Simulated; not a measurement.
**AlGaN2: density, localisation and related maps**

Input

```
crystal:
  lattice:
    - [5.2100148824, 0.0, 0.0]
    - [-2.6050074412, 4.5120052423, 0.0]
    - [0.0, 0.0, 6.7619541966]
  atoms:
    - { symbol: Al, position: [0.0, 0.0, 0.5] }
    - { symbol: Ga, position: [0.0, 0.0, 0.0] }
    - { symbol: "N", position: [0.0, 0.0, 0.2520977057] }
    - { symbol: "N", position: [0.0, 0.0, 0.7479022943] }
basis:
  ecutwfc: 420
kpoints:
  mp_grid: { grid: [6, 6, 4] }
hamiltonian:
  xc: pbe
scf:
  occupations: { method: gaussian, width: 0.02 }
output:
  forces: true
  stress: true
  eigenvalues: true
  write_density: true
  write_potential: true
  elf: true
  volumetric_format: npy
relax:
  adjacent_minimum: "off"
  f_tol: 0.01
  max_steps: 80
  cell: { stress_tol: 0.05 }
```

Command:

```sh
dft run input.yaml --threads 1 --pin off --max-ram 2560MiB --backend cpu --events-out ev --progress --plain --runs-dir out
```

Below, planes, directions and counts refer to the conventional cell (a = 5.21 Å, b = 5.21 Å, c = 6.76 Å, α = 90.00°, β = 90.00°, γ = 120.00°).

Space group P6/mmm; a structure generated by program, which may or may not match a known phase.

Theory: DFT PBE, scalar-relativistic, plane waves, PAW.

In a PAW calculation such maps are meaningful between the atoms, not at the nuclei.

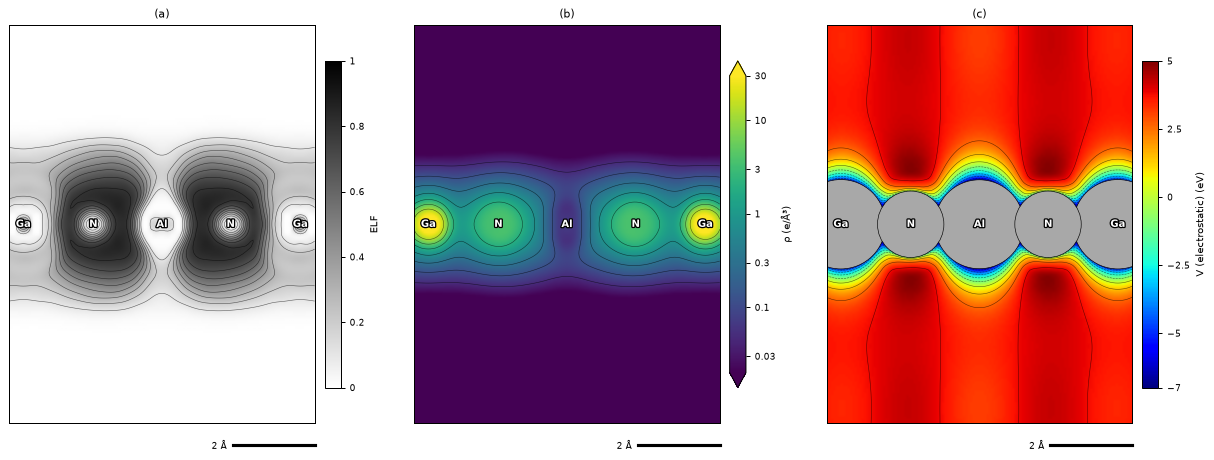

Figure 1. (a) ELF; (b) valence electron density; (c) electrostatic potential (local pseudopotential plus Hartree) felt by an electron on the (110) plane of the conventional cell. Grey discs cover the atomic cores in the potential map.

What do the fields say about this system?

- The plane passes through Al, Ga and N nuclei.
- Al–N (1.68 Å): ρ at the midpoint is about 0.92 e/Å³; the ELF peaks at about 0.80 in the valence shell of N, 0.7 Å from its nucleus, and is about 0.80 at the midpoint.
- Ga–N (1.70 Å): ρ is about 1.2 e/Å³ halfway; the ELF peaks at about 0.75 in the valence shell of N, 0.6 Å from its nucleus, and is about 0.60 at the midpoint.
- The density dies away to nearly zero in the voids.
- The features right at Ga lie inside the PAW spheres, where the map follows smoothed inner orbitals and isn't to be read closely.
- Outside the cores the potential energy rises away from the atoms and is highest about 1.4 Å from the nearest atoms; its zero is arbitrary.

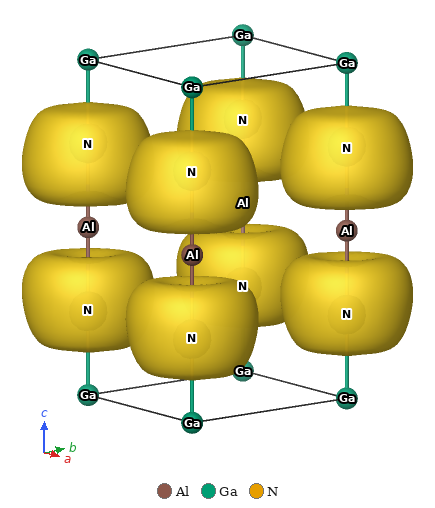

Figure 2. Isosurface of the ELF at 0.6 (yellow), seen slightly off an axis. Core shells and regions of very low density are left out. Sticks mark near contacts.

Describe the localisation domains.

The ELF exceeds this value in two regions on N in which the atom's valence shell and bonds are merged, counted in one cell of 4 atoms. Regions shared between cells count once.

Does the calculation make it a metal, or give it a gap?

It is gapped, with a Kohn–Sham gap of 1.4 eV at the computed k-points, an upper bound to the gap of this method.

The PBE cell relaxation behind this (4 atoms in its input) took 4.2 s on one thread of Intel Xeon 6975P-C (Granite Rapids), with a peak memory of 0.46 GiB. The host was shared, so the time is rough. The program was a development build.
